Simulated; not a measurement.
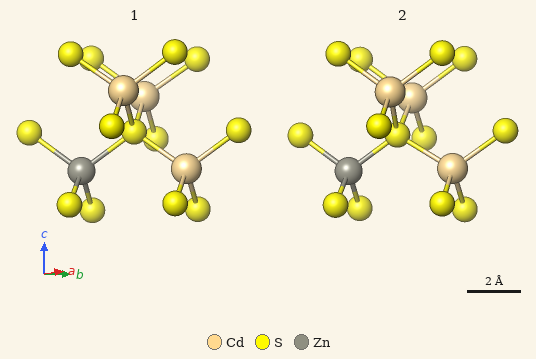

Two geometries of crystalline Cd₃₀S₃₂Zn₂ (a generated structure, set up in P1), drawn at one scale. One is the start of a relaxation, the other its converged end. A ball-and-stick model of the atoms within 4.2 Å of the atom that moves most (axes of the cell of the calculation (origin shifted)), seen from a free direction.

Method: DFT, PBEsol, PAW, plane waves. Set-up: plane-wave cutoff 420 eV; k-point mesh 1 × 1 × 1; mesh shifted by (0.25, 0.25, 0.25); no spin polarisation; cell relaxed at fixed shape; force threshold 0.03 eV/Å; at most 80 steps.

### Which one is relaxed?

Structure 2 is the relaxed one. After 3 geometry steps the energy has fallen by 14.3 meV per atom. Largest force component: 1.1 eV/Å at the start, 0.028 eV/Å at the end. Pressure: 0.21 GPa at the start and −0.01 GPa at the end. An S atom moves most relative to the cell: 0.21 Å roughly along [−1 −1 −1]. Largest moves by element: S 0.21 Å, Cd 0.09 Å, Zn 0.06 Å. The drawn cell changes as follows: a = b = c 11.593 → 11.589 Å (0.0 %); the volume changes by −0.1 %. Among the contacts that change: S–Zn 2.543 → 2.351 Å, S–Zn 2.509 → 2.368 Å, S–Zn 2.470 → 2.345 Å, Cd–S 2.568 → 2.527 Å. Bond angles that change, for instance: S–Cd–S 108.3° → 114.6°, Cd–S–Cd 111.0° → 105.3°, S–Cd–S 109.3° → 114.1°. The space group stays P1 (No. 1). The run took 4.3 s on 1 × NVIDIA GB200 with 8 threads of Arm Neoverse-V2, peak memory 2 GiB.
